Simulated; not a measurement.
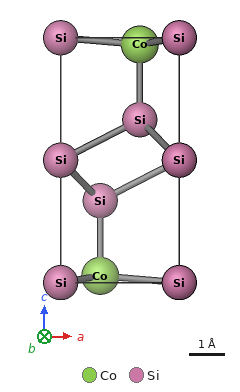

Crystalline CoSi$_{2}$ (a generated structure, set up in P-3m1), before the relaxation. Style: ball-and-stick. Shown: the cell of the calculation, along the b axis.

All numbers below come from DFT PBE, scalar-relativistic, plane waves, PAW.

Input
```yaml
crystal:
  lattice:
    - [3.9513814771, 0.0, 0.0]
    - [-1.9756907386, 3.4219967392, 0.0]
    - [0.0, 0.0, 7.0602854649]
  atoms:
    - { symbol: Co, position: [0.3333333333, 0.6666666667, 0.0274304618] }
    - { symbol: Co, position: [0.6666666667, 0.3333333333, 0.9725695382] }
    - { symbol: Si, position: [0.0, 0.0, 0.5] }
    - { symbol: Si, position: [0.3333333333, 0.6666666667, 0.33471287] }
    - { symbol: Si, position: [0.6666666667, 0.3333333333, 0.66528713] }
    - { symbol: Si, position: [0.0, 0.0, 0.0] }
basis:
  ecutwfc: 420
kpoints:
  mp_grid: { grid: [12, 12, 6] }
hamiltonian:
  xc: pbe
scf:
  occupations: { method: gaussian, width: 0.1 }
output:
  forces: true
  stress: true
  eigenvalues: true
relax:
  adjacent_minimum: "off"
  f_tol: 0.01
  max_steps: 80
  cell: { stress_tol: 0.05 }
```

Run as
```bash
dft run input.yaml --threads 1 --pin off --max-ram 2560MiB --backend cpu --events-out ev --progress --plain --runs-dir out
```

Where does the relaxation end?

The largest moves relative to the cell, 0.028 Å, are those of Co1 and Co2. Co2 goes along −c. Largest moves by element: Co 0.028 Å, Si 0.023 Å. The drawn cell changes as follows: a = b 3.951 → 3.938 Å (−0.3 %), c 7.060 → 7.189 Å (+1.8 %); the volume changes by +1.2 %. Among the contacts that change: Si3–Si4 2.562 → 2.576 Å, Co1–Si4 2.170 → 2.158 Å, Co1–Si6 2.290 → 2.285 Å. The space group stays P-3m1 (No. 164). Over 4 accepted moves (5 points after the start) the energy falls by 1.7 meV per atom. Largest force component: 0.21 eV/Å at the start, 0.00051 eV/Å at the end. Pressure: 0.37 GPa at the start and 0.01 GPa at the end. The SCF was repeated once at an unchanged geometry on a basis and grid sized afresh for the cell, which shifted the energy by 0.1 meV per atom at most. Cost: 39 s on 1 thread of AMD EPYC 9R45 96-Core Processor (Zen 5), on a shared host, peak memory 0.56 GiB.

The structure at the end:

```
Co Si
1.0
     3.93840    0.00000    0.00000
    -1.96920    3.41075    0.00000
     0.00000    0.00000    7.18919
Co Si
2 4
Cartesian
  0.0000 2.2738 0.2251
  1.9692 1.1369 6.9641
  -1.9692 3.4108 3.5946
  0.0000 2.2738 2.3833
  1.9692 1.1369 4.8058
  -1.9692 3.4108 0.0000
```

After the run, drawn alike:

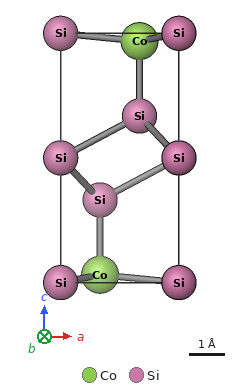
